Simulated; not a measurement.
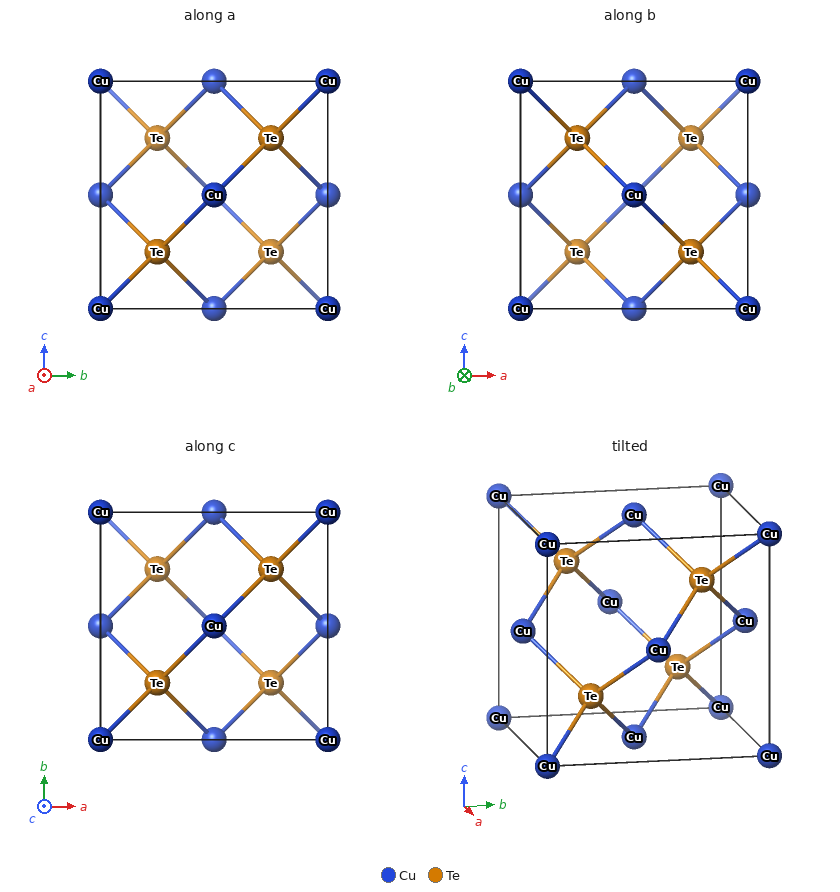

Shown here is a ball-and-stick view of the crystal, taken along the a axis, along the b axis, along the c axis and slightly off an axis. Thin lines show the conventional unit cell, with boundary atoms drawn in all their periodic places.

Lattice parameters: a = 5.706 Å, b = 5.706 Å, c = 5.706 Å, α = 90.00°, β = 90.00°, γ = 90.00°.

Transcribe the picture into a table of Wyckoff sites.

Answer. Space group F-43m (No. 216).
```
atom  site       x       y       z
  Cu    4a  0.0000  0.0000  0.0000
  Te    4d  0.2500  0.2500  0.7500
```

The structure comes from a structure type filled with these elements by a generator (whether the compound takes this form wasn't checked). The cell was then strained or its atoms displaced on purpose. It went into a calculation with the program.

Run time: the PBEsol single point behind this (2 atoms in its input) took 4.8 s of wall time on 4 threads (processor not recorded). The program was a development build.
